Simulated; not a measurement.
Density-of-states calculation, with input and output: SnSe (part 2 of 2)

SnSe (disordered cell, 16 atoms in the cell); DFT PBE+D3(BJ), scalar-relativistic, plane waves, PAW, no spin polarisation; cutoff 420 eV, 4×4×4 k-mesh, Gaussian smearing of 0.1 eV. It belongs to a series of runs on one base structure; here: the last frame of the dynamics, relaxed in part.

Geometry of the input (Å; fractional positions):
```
7.8662  -0.5971  0.1042
-0.5851  7.9943  -0.6541
0.1333  -0.6756  7.3485
Sn 0.3766  0.5119  0.3077
Sn 0.8774  0.7414  0.3319
Sn 0.8533  0.9277  0.9274
Sn 0.5692  0.1606  0.9711
Sn 0.6915  0.2171  0.4345
Sn 0.2705  0.0774  0.2054
Sn 0.2177  0.9551  0.5592
Sn 0.5556  0.6383  0.7560
Se 0.1985  0.8062  0.9172
Se 0.6544  0.4997  0.0782
Se 0.9160  0.1105  0.6521
Se 0.8583  0.5443  0.5973
Se 0.1335  0.5521  0.0782
Se 0.4070  0.2574  0.7040
Se 0.9813  0.2032  0.1710
Se 0.5364  0.8326  0.4337
```

### Output, continued
```
  k-point 2: bands = ["-39.8704", "-39.8425", "-39.8121", "-39.7154", "-39.7145", "-39.6115", "-39.5823", "-39.5186", "-39.4705", "-39.4624", "-39.4378", "-39.4094", "-39.4059", "-39.4003", "-39.3966", "-39.3822", "-39.3774", "-39.3642", "-39.3616", "-39.3338", "-39.3256", "-39.3093", "-39.2986", "-39.2820", "-39.2664", "-39.1851", "-39.1800", "-39.1732", "-39.1681", "-39.1509", "-39.1319", "-39.1270", "-39.1240", "-39.1136", "-39.1077", "-39.1063", "-39.0974", "-39.0434", "-38.9962", "-38.9862", "-13.4118", "-13.3785", "-13.3693", "-13.3554", "-13.3440", "-13.3342", "-13.3246", "-13.3143", "-13.3112", "-13.3061", "-13.2942", "-13.2844", "-13.2763", "-13.2651", "-13.2609", "-13.2576", "-13.2530", "-13.2445", "-13.2359", "-13.2311", "-13.2284", "-13.2248", "-13.2183", "-13.2140", "-13.2105", "-13.2050", "-13.2042", "-13.2010", "-13.1986", "-13.1967", "-13.1776", "-13.1737", "-13.1620", "-13.1588", "-13.1338", "-13.1291", "-13.1104", "-13.0607", "-13.0217", "-12.9852", "-5.8046", "-5.1230", "-5.0610", "-4.6485", "-4.4504", "-4.2662", "-4.2185", "-3.7803", "-0.0915", "0.3221", "0.3887", "1.1100", "1.2563", "1.5905", "1.9736", "2.2533", "3.6140", "3.7856", "4.0797", "4.2587", "4.6391", "4.7601", "5.0765", "5.1778", "5.3661", "5.4444", "5.5977", "5.8335", "6.0212", "6.1066", "6.3674", "6.4191", "6.5500", "6.6751", "6.8003", "7.1675", "7.4037", "7.4224", "7.7927", "7.9039", "8.7128", "9.1799", "9.4066", "9.4703", "9.8308", "10.1277", "10.2855", "10.4060"]
  k-point 35: bands = ["-39.8704", "-39.8425", "-39.8121", "-39.7154", "-39.7145", "-39.6115", "-39.5823", "-39.5186", "-39.4705", "-39.4624", "-39.4378", "-39.4094", "-39.4059", "-39.4003", "-39.3966", "-39.3822", "-39.3774", "-39.3642", "-39.3616", "-39.3338", "-39.3256", "-39.3093", "-39.2986", "-39.2820", "-39.2664", "-39.1851", "-39.1800", "-39.1732", "-39.1681", "-39.1509", "-39.1319", "-39.1270", "-39.1240", "-39.1136", "-39.1077", "-39.1063", "-39.0974", "-39.0434", "-38.9962", "-38.9862", "-13.4120", "-13.3778", "-13.3698", "-13.3559", "-13.3453", "-13.3313", "-13.3250", "-13.3141", "-13.3114", "-13.3064", "-13.2922", "-13.2847", "-13.2752", "-13.2664", "-13.2621", "-13.2563", "-13.2551", "-13.2445", "-13.2369", "-13.2309", "-13.2281", "-13.2246", "-13.2190", "-13.2177", "-13.2107", "-13.2060", "-13.2024", "-13.2002", "-13.1991", "-13.1947", "-13.1794", "-13.1731", "-13.1620", "-13.1571", "-13.1339", "-13.1280", "-13.1106", "-13.0607", "-13.0214", "-12.9848", "-5.6903", "-5.1756", "-4.9109", "-4.7252", "-4.5499", "-4.5214", "-4.2263", "-3.6442", "-0.3923", "0.1483", "1.0617", "1.1184", "1.4881", "1.7410", "2.1243", "2.4751", "3.7348", "4.0680", "4.2040", "4.2638", "4.4803", "4.5635", "4.7156", "5.0335", "5.2677", "5.4033", "5.4539", "5.6151", "5.8020", "5.8650", "6.0779", "6.2133", "6.3215", "6.5211", "6.6707", "6.7757", "7.0228", "7.3650", "7.4812", "8.1310", "8.8062", "9.3367", "9.7204", "9.9735", "10.0731", "10.2381", "10.5061", "10.6898"]
--- Löwdin populations: 16 sites ---
  site symbol       q [e]
     0     Sn     13.6793
     1     Sn     13.6533
     2     Sn     13.6918
     3     Sn     13.7123
     4     Sn     13.6473
     5     Sn     13.7718
     6     Sn     13.7518
     7     Sn     13.6533
     8     Se     16.1232
     9     Se     16.2322
    10     Se     16.2933
    11     Se     16.2841
    12     Se     16.1270
    13     Se     16.2394
    14     Se     16.2340
    15     Se     16.3251
  spilling = 0.002420 (of n_electrons = 240.000000)
```

### File populations.tsv
```
# site	symbol	l	j	q
# orbitals = lowdin
# n_electrons = 240.000000
# spilling = 0.002420
0	Sn	0_5S	-	1.734481
0	Sn	1_5P	-	1.948744
0	Sn	2_4D	-	9.996061
1	Sn	0_5S	-	1.799557
1	Sn	1_5P	-	1.856582
1	Sn	2_4D	-	9.997188
2	Sn	0_5S	-	1.676859
2	Sn	1_5P	-	2.019363
2	Sn	2_4D	-	9.995561
3	Sn	0_5S	-	1.641566
3	Sn	1_5P	-	2.075994
3	Sn	2_4D	-	9.994718
4	Sn	0_5S	-	1.805292
4	Sn	1_5P	-	1.844565
4	Sn	2_4D	-	9.997457
5	Sn	0_5S	-	1.567560
5	Sn	1_5P	-	2.210455
5	Sn	2_4D	-	9.993754
6	Sn	0_5S	-	1.702367
6	Sn	1_5P	-	2.053859
6	Sn	2_4D	-	9.995622
7	Sn	0_5S	-	1.851314
7	Sn	1_5P	-	1.804433
7	Sn	2_4D	-	9.997561
8	Se	0_4S	-	1.875462
8	Se	1_4P	-	4.247919
8	Se	2_3D	-	9.999784
9	Se	0_4S	-	1.806275
9	Se	1_4P	-	4.426130
9	Se	2_3D	-	9.999777
10	Se	0_4S	-	1.823749
10	Se	1_4P	-	4.469790
10	Se	2_3D	-	9.999779
11	Se	0_4S	-	1.838864
11	Se	1_4P	-	4.445474
11	Se	2_3D	-	9.999781
12	Se	0_4S	-	1.888532
12	Se	1_4P	-	4.238721
12	Se	2_3D	-	9.999758
13	Se	0_4S	-	1.822247
13	Se	1_4P	-	4.417386
13	Se	2_3D	-	9.999794
14	Se	0_4S	-	1.836536
14	Se	1_4P	-	4.397706
14	Se	2_3D	-	9.999807
15	Se	0_4S	-	1.828919
15	Se	1_4P	-	4.496360
15	Se	2_3D	-	9.999807
```

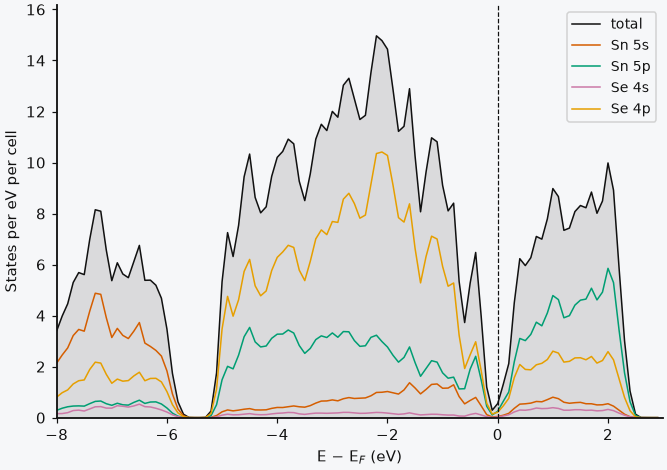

**Figure 1.** Density of states (projected on Löwdin-orthogonalised atomic shells), with energies from the Fermi level.

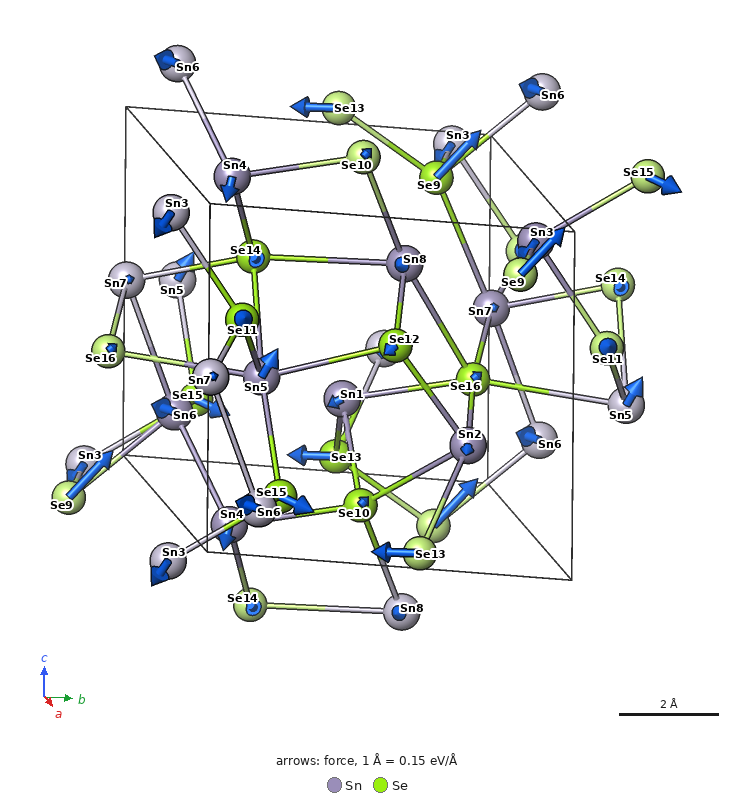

**Figure 2.** Forces on the atoms as blue arrows (ball-and-stick view of the cell of the calculation, seen slightly off an axis; neighbours outside the cell are drawn fainter; atoms are numbered from 1 in the order of the input). The largest act on Se9 (0.20 eV/Å); Se13 (0.16 eV/Å); Se15 (0.13 eV/Å); Sn3, Sn5, Sn6 (0.11 eV/Å), among others. The geometry is not a stationary point of this energy.

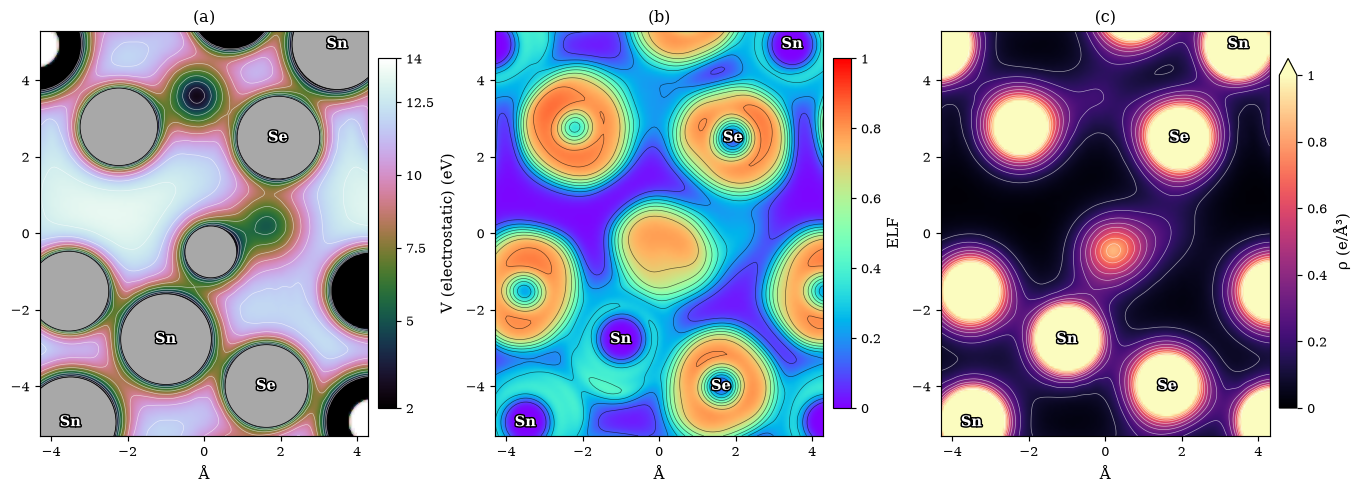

**Figure 3.** (a) electrostatic potential energy of an electron; (b) ELF; (c) valence charge density (pseudo) on the (011̄) plane of the calculation cell. Grey discs, where drawn, cover atomic cores. Atoms in the plane: Sn and Se. Sn–Se (2.89 Å): ρ at the midpoint is about 0.27 e/Å³; the ELF peaks at about 0.80 in the valence shell of Se, 0.9 Å from its nucleus, and drops to about 0.25 between the two atoms. Away from the nuclei the density in this plane falls to 0.01 e/Å³ at its lowest. Outside the cores the potential energy rises away from the atoms and is highest about 2.2 Å from the nearest atoms; outside the discs it spans about 11 eV, and its zero is arbitrary. The plotted fields are those of the smooth pseudo-waves, so they aren't physical inside the PAW spheres.

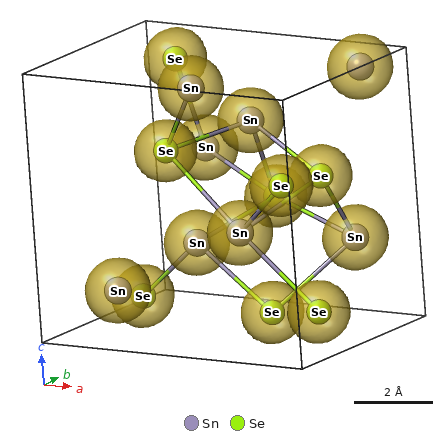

**Figure 4.** Isosurface of the valence pseudo-density at 1 e/Å³ (yellow), seen slightly off an axis. Sticks mark near contacts. The outline is the calculation cell. At this value the density breaks into separate islands; it holds about 70 % of the electrons treated as valence (semicore included). It is pinched off along the Se–Se (2.52 Å), Sn–Se (2.67 Å), Sn–Sn (2.93 Å) and Sn–Se (2.71 Å) contacts. On the grid the lowest density along these lines, outside the cores, is 0.49 e/Å³ (Se–Se, 2.52 Å), 0.4 e/Å³ (Sn–Se, 2.67 Å), 0.3 e/Å³ (Sn–Sn, 2.93 Å) and 0.38 e/Å³ (Sn–Se, 2.71 Å).

### Summary

```json
{"quantity": "outcome", "value": "converged"}
{"quantity": "electrons treated", "value": "240"}
{"quantity": "free energy", "value": "−91955.6793 eV"}
{"quantity": "Fermi energy", "value": "8.470 eV"}
{"quantity": "gap on the k-point mesh", "value": "0.08 eV"}
{"quantity": "pressure", "value": "0.20 GPa"}
{"quantity": "largest force (length of the vector)", "value": "0.201 eV/Å"}
{"quantity": "wall time", "value": "5.9 min (CPU time 12 min)"}
{"quantity": "peak memory", "value": "1.8 GiB"}
```

Hardware: 2 threads of Intel Xeon at 2.5 GHz (Skylake/Cascade Lake). The host was shared, and the program was a development build.
